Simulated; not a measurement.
**Single-point calculation of Pb (part 2 of 2)**

The same run, continued: Pb (slab, 5 atoms in the cell); DFT, PBE, all-electron LAPW, scalar-relativistic, no spin polarisation; 11×7×1 k-mesh, Fermi–Dirac smearing of 0.05 eV.

Geometry of the input (Å; fractional positions):
```
3.4642  0.0000  0.0000
0.0000  5.6570  0.0000
0.0000  0.0000  22.5321
Pb 0.1667  0.0000  0.3550
Pb 0.8333  0.5000  0.4275
Pb 0.5000  0.0000  0.5000
Pb 0.1667  0.5000  0.5725
Pb 0.8333  0.0000  0.6450
```

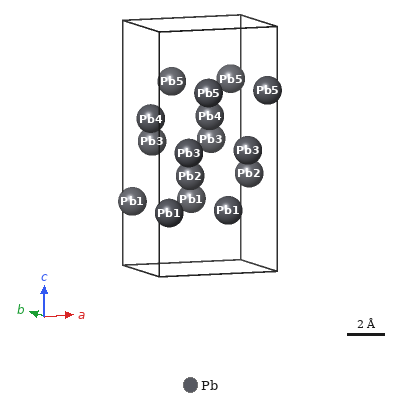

Figure 1. The structure (spheres-only view of the 2 × 1 repeat of the cell, with the vacuum cut short, seen slightly off an axis; atoms are numbered from 1 in the order of the input). An atom can appear more than once, as a periodic image.

### The program's output, continued
```
  k-point 1: bands = ["-136.7562", "-136.7562", "-136.6781", "-136.5359", "-136.5359", "-125.8088", "-125.8088", "-125.8078", "-125.8078", "-125.8045", "-125.8045", "-125.7995", "-125.7995", "-125.7990", "-125.7990", "-125.7884", "-125.7884", "-125.7883", "-125.7883", "-125.7202", "-125.7202", "-125.7141", "-125.7134", "-125.7112", "-125.7082", "-125.7080", "-125.5793", "-125.5793", "-125.5791", "-125.5791", "-125.5759", "-125.5759", "-125.5743", "-125.5743", "-125.5730", "-125.5730", "-125.5691", "-125.5691", "-125.5690", "-125.5690", "-78.6189", "-78.6189", "-78.5777", "-78.5777", "-78.5635", "-78.5635", "-78.5242", "-78.5138", "-78.4972", "-78.3784", "-78.3777", "-78.3665", "-78.3664", "-78.3587", "-78.3585", "-14.1871", "-14.1755", "-14.1512", "-14.1113", "-14.0967", "-14.0917", "-14.0800", "-14.0505", "-14.0254", "-14.0220", "-13.9915", "-13.9906", "-13.9846", "-13.9601", "-13.9528", "-13.9345", "-13.9155", "-13.8757", "-13.8405", "-13.7949", "-13.7945", "-13.7818", "-13.7726", "-13.7574", "-13.7370", "-7.8256", "-6.6874", "-5.3960", "-4.8724", "-4.5714", "0.2425", "0.5838", "1.3983", "2.0863", "2.9105", "4.1743", "4.3041", "4.9945", "6.3291", "6.5552", "7.1479", "7.1724", "7.3802", "7.3841", "7.8498", "7.8980", "8.4668", "8.8233", "9.2352", "9.4502", "9.5785", "9.8070", "10.1538"]
  k-point 2: bands = ["-136.7562", "-136.7562", "-136.6781", "-136.5359", "-136.5359", "-125.8088", "-125.8088", "-125.8078", "-125.8078", "-125.8045", "-125.8045", "-125.7995", "-125.7995", "-125.7990", "-125.7990", "-125.7884", "-125.7884", "-125.7883", "-125.7883", "-125.7202", "-125.7202", "-125.7141", "-125.7134", "-125.7112", "-125.7082", "-125.7080", "-125.5793", "-125.5793", "-125.5791", "-125.5791", "-125.5759", "-125.5759", "-125.5743", "-125.5743", "-125.5730", "-125.5730", "-125.5691", "-125.5691", "-125.5690", "-125.5690", "-78.6189", "-78.6189", "-78.5777", "-78.5777", "-78.5635", "-78.5635", "-78.5242", "-78.5138", "-78.4972", "-78.3784", "-78.3777", "-78.3665", "-78.3664", "-78.3587", "-78.3585", "-14.1878", "-14.1760", "-14.1549", "-14.1127", "-14.1068", "-14.0940", "-14.0835", "-14.0402", "-14.0286", "-14.0140", "-14.0019", "-14.0017", "-13.9919", "-13.9516", "-13.9504", "-13.9210", "-13.9202", "-13.8755", "-13.8235", "-13.7962", "-13.7856", "-13.7848", "-13.7677", "-13.7628", "-13.7396", "-7.5422", "-6.4582", "-5.7020", "-5.2152", "-4.9399", "0.2932", "0.6532", "1.3885", "2.5165", "3.1060", "4.4621", "5.1241", "5.1341", "6.2821", "6.9056", "7.0629", "7.2967", "7.6013", "7.7504", "7.9046", "7.9228", "8.1596", "8.4968", "8.5182", "9.1304", "9.2112", "9.3292", "10.0786"]
  k-point 23: bands = ["-136.7562", "-136.7562", "-136.6781", "-136.5359", "-136.5358", "-125.8088", "-125.8088", "-125.8078", "-125.8078", "-125.8045", "-125.8045", "-125.7995", "-125.7995", "-125.7990", "-125.7990", "-125.7884", "-125.7884", "-125.7883", "-125.7883", "-125.7202", "-125.7202", "-125.7141", "-125.7134", "-125.7112", "-125.7082", "-125.7080", "-125.5793", "-125.5793", "-125.5791", "-125.5791", "-125.5759", "-125.5759", "-125.5743", "-125.5743", "-125.5730", "-125.5730", "-125.5691", "-125.5691", "-125.5690", "-125.5690", "-78.6188", "-78.6188", "-78.5775", "-78.5775", "-78.5654", "-78.5654", "-78.5241", "-78.5151", "-78.4976", "-78.3795", "-78.3788", "-78.3663", "-78.3663", "-78.3594", "-78.3592", "-14.1629", "-14.1159", "-14.1137", "-14.1032", "-14.0830", "-14.0731", "-14.0689", "-14.0595", "-14.0474", "-14.0237", "-14.0138", "-13.9714", "-13.9410", "-13.9389", "-13.8955", "-13.8839", "-13.8700", "-13.8608", "-13.8223", "-13.8068", "-13.8034", "-13.7785", "-13.7543", "-13.6958", "-13.6935", "-4.9150", "-4.5941", "-4.3583", "-4.2102", "-3.8379", "-0.1330", "0.0584", "0.8015", "1.1312", "1.3103", "2.8168", "3.2589", "4.0732", "4.5452", "4.9057", "5.3359", "6.1758", "6.4398", "7.2200", "7.4708", "8.6573", "9.0156", "9.2494", "9.4928", "9.8754", "10.0049", "10.0456", "10.2517"]
--- Löwdin populations: 5 sites ---
  site symbol       q [e]
     0     Pb     81.9567
     1     Pb     82.0164
     2     Pb     81.9549
     3     Pb     82.0164
     4     Pb     81.9567
  spilling = 0.000241 (of n_electrons = 410.000000)
```

### File dos.tsv
```
# E-E_F[eV]	g_bin_mean(E)[states/eV]	N(E)
# format = dft-dos/2
# fermi_ev = 2.975136
# fermi_mp_grid = 11 7 1
# fermi_mp_shift = 0 0 0
# tetrahedron_fermi_ev = 3.009063
# g_bin_mean(E): the states in a bin one row spacing wide, centred on E, divided by that spacing. States that the method places at a single energy (under output.dos.method: tetrahedron, those of a tetrahedron whose four corners have one energy) are counted whole in the row whose bin holds that energy (on the edge of two bins, in the lower row). The sum of g_bin_mean over a run of rows, times the row spacing, is the number of states from half a spacing under the first of them to half a spacing over the last (a plain sum, not the trapezoid rule).
-14.000000	0.000000e0	1.600000e2
-13.800000	0.000000e0	1.600000e2
-13.600000	0.000000e0	1.600000e2
-13.400000	0.000000e0	1.600000e2
-13.200000	0.000000e0	1.600000e2
-13.000000	0.000000e0	1.600000e2
-12.800000	0.000000e0	1.600000e2
-12.600000	0.000000e0	1.600000e2
-12.400000	0.000000e0	1.600000e2
-12.200000	0.000000e0	1.600000e2
-12.000000	0.000000e0	1.600000e2
-11.800000	0.000000e0	1.600000e2
-11.600000	0.000000e0	1.600000e2
-11.400000	0.000000e0	1.600000e2
-11.200000	0.000000e0	1.600000e2
-11.000000	0.000000e0	1.600000e2
-10.800000	6.817399e-1	1.600482e2
-10.600000	8.129847e-1	1.602118e2
-10.400000	8.306097e-1	1.603850e2
-10.200000	8.422640e-1	1.605479e2
-10.000000	1.088063e0	1.607517e2
-9.800000	8.251283e-1	1.609301e2
-9.600000	1.556922e0	1.611789e2
-9.400000	2.179818e0	1.614951e2
-9.200000	1.765954e0	1.619431e2
-9.000000	1.950358e0	1.623267e2
-8.800000	1.851610e0	1.626918e2
-8.600000	1.941309e0	1.630663e2
-8.400000	2.926102e0	1.635191e2
-8.200000	3.596333e0	1.641976e2
-8.000000	3.852619e0	1.649518e2
-7.800000	4.370991e0	1.657408e2
-7.600000	5.675939e0	1.667612e2
-7.400000	4.102471e0	1.678322e2
-7.200000	3.149703e0	1.684824e2
-7.000000	2.391347e0	1.690516e2
-6.800000	1.057524e0	1.694040e2
-6.600000	7.512257e-1	1.695678e2
-6.400000	6.542399e-1	1.697072e2
-6.200000	5.715193e-1	1.698312e2
-6.000000	5.103248e-1	1.699348e2
-5.800000	6.289934e-2	1.700000e2
-5.600000	0.000000e0	1.700000e2
-5.400000	0.000000e0	1.700000e2
-5.200000	0.000000e0	1.700000e2
-5.000000	0.000000e0	1.700000e2
-4.800000	0.000000e0	1.700000e2
-4.600000	0.000000e0	1.700000e2
-4.400000	0.000000e0	1.700000e2
-4.200000	0.000000e0	1.700000e2
-4.000000	0.000000e0	1.700000e2
-3.800000	0.000000e0	1.700000e2
-3.600000	0.000000e0	1.700000e2
-3.400000	0.000000e0	1.700000e2
-3.200000	2.029927e-1	1.700002e2
-3.000000	8.740631e-1	1.701030e2
-2.800000	2.154192e0	1.704437e2
-2.600000	3.603805e0	1.710718e2
-2.400000	3.473644e0	1.716614e2
-2.200000	4.192214e0	1.724836e2
-2.000000	3.517695e0	1.732815e2
-1.800000	3.099537e0	1.739208e2
-1.600000	3.893106e0	1.745875e2
-1.400000	3.792590e0	1.753417e2
-1.200000	2.620160e0	1.760819e2
-1.000000	2.351823e0	1.765039e2
-0.800000	3.659363e0	1.770178e2
-0.600000	4.186752e0	1.779856e2
-0.400000	3.555078e0	1.787199e2
-0.200000	2.436841e0	1.792721e2
0.000000	3.865666e0	1.798105e2
0.200000	4.327846e0	1.807740e2
0.400000	2.756676e0	1.814908e2
0.600000	3.985434e0	1.820871e2
0.800000	3.049111e0	1.827745e2
1.000000	3.764250e0	1.834792e2
1.200000	3.510868e0	1.841913e2
1.400000	4.935656e0	1.850982e2
1.600000	3.441804e0	1.859267e2
1.800000	3.281559e0	1.865713e2
2.000000	4.623915e0	1.873736e2
2.200000	4.069770e0	1.883628e2
2.400000	2.883176e0	1.889432e2
2.600000	3.432488e0	1.895315e2
2.800000	4.245969e0	1.902640e2
3.000000	6.569050e0	1.914496e2
3.200000	5.108089e0	1.926035e2
3.400000	5.185185e0	1.935514e2
3.600000	3.453254e0	1.944827e2
3.800000	3.541053e0	1.951562e2
4.000000	7.137161e0	1.962527e2
4.200000	5.463507e0	1.974900e2
4.400000	5.121572e0	1.984963e2
4.600000	5.242840e0	1.996291e2
4.800000	6.603616e0	2.006159e2
5.000000	5.892292e0	2.020813e2
5.200000	5.481973e0	2.031271e2
5.400000	6.197786e0	2.043314e2
5.600000	5.725991e0	2.055312e2
5.800000	4.547208e0	2.065763e2
6.000000	6.795977e0	2.075779e2
6.200000	5.575727e0	2.088695e2
6.400000	6.402197e0	2.100842e2
6.600000	6.224115e0	2.115239e2
6.800000	6.860345e0	2.126727e2
7.000000	6.333022e0	2.140716e2
7.200000	4.517670e0	2.151660e2
7.400000	1.676749e0	2.157222e2
7.600000	5.555783e-1	2.159980e2
7.800000	0.000000e0	2.160000e2
8.000000	0.000000e0	2.160000e2
```

### File populations.tsv
```
# site	symbol	l	j	q
# orbitals = lowdin
# n_electrons = 410.000000
# spilling = 0.000241
# projection_atom_Pb: 1s2 2s2 2p6 3s2 3p6 3d10 4s2 4p6 4d10 4f14 5s2 5p6 5d10 6s2 6p2
0	Pb	0_1S	-	2.000000
0	Pb	0_2S	-	1.999997
0	Pb	0_3S	-	1.999967
0	Pb	0_4S	-	1.999691
0	Pb	0_5S	-	1.996361
0	Pb	0_6S	-	1.858789
0	Pb	1_2P	-	6.000000
0	Pb	1_3P	-	6.000000
0	Pb	1_4P	-	5.999978
0	Pb	1_5P	-	5.998127
0	Pb	1_6P	-	2.109421
0	Pb	2_3D	-	10.000000
0	Pb	2_4D	-	9.999999
0	Pb	2_5D	-	9.994369
0	Pb	3_4F	-	14.000000
1	Pb	0_1S	-	2.000000
1	Pb	0_2S	-	1.999997
1	Pb	0_3S	-	1.999964
1	Pb	0_4S	-	1.999659
1	Pb	0_5S	-	1.996009
1	Pb	0_6S	-	1.836869
1	Pb	1_2P	-	6.000000
1	Pb	1_3P	-	5.999999
1	Pb	1_4P	-	5.999970
1	Pb	1_5P	-	5.997412
1	Pb	1_6P	-	2.194664
1	Pb	2_3D	-	10.000000
1	Pb	2_4D	-	9.999999
1	Pb	2_5D	-	9.991905
1	Pb	3_4F	-	13.999999
2	Pb	0_1S	-	2.000000
2	Pb	0_2S	-	1.999997
2	Pb	0_3S	-	1.999964
2	Pb	0_4S	-	1.999658
2	Pb	0_5S	-	1.996015
2	Pb	0_6S	-	1.840302
2	Pb	1_2P	-	6.000000
2	Pb	1_3P	-	5.999999
2	Pb	1_4P	-	5.999965
2	Pb	1_5P	-	5.997047
2	Pb	1_6P	-	2.130533
2	Pb	2_3D	-	10.000000
2	Pb	2_4D	-	9.999999
2	Pb	2_5D	-	9.991468
2	Pb	3_4F	-	13.999999
3	Pb	0_1S	-	2.000000
3	Pb	0_2S	-	1.999997
3	Pb	0_3S	-	1.999964
3	Pb	0_4S	-	1.999659
3	Pb	0_5S	-	1.996009
3	Pb	0_6S	-	1.836869
3	Pb	1_2P	-	6.000000
3	Pb	1_3P	-	5.999999
3	Pb	1_4P	-	5.999970
3	Pb	1_5P	-	5.997412
3	Pb	1_6P	-	2.194664
3	Pb	2_3D	-	10.000000
3	Pb	2_4D	-	9.999999
3	Pb	2_5D	-	9.991905
3	Pb	3_4F	-	13.999999
4	Pb	0_1S	-	2.000000
4	Pb	0_2S	-	1.999997
4	Pb	0_3S	-	1.999967
4	Pb	0_4S	-	1.999691
4	Pb	0_5S	-	1.996361
4	Pb	0_6S	-	1.858789
4	Pb	1_2P	-	6.000000
4	Pb	1_3P	-	6.000000
4	Pb	1_4P	-	5.999978
4	Pb	1_5P	-	5.998127
4	Pb	1_6P	-	2.109421
4	Pb	2_3D	-	10.000000
4	Pb	2_4D	-	9.999999
4	Pb	2_5D	-	9.994369
4	Pb	3_4F	-	14.000000
```

### Key numbers

- outcome: converged
- electrons in bands (core shells apart): 180
- free energy: −2840331.8743 eV
- Fermi energy: 2.975 eV
- electronic character: metal
- largest force (length of the vector): 0.363 eV/Å
- hardware: 2 threads of Intel Xeon (Granite Rapids), 32 GiB of memory available, shared host
- wall time: 64 s (CPU time 2.1 min)
- peak memory: 1 GiB

### Remarks

Spin–orbit coupling is left out, which matters for Pb.
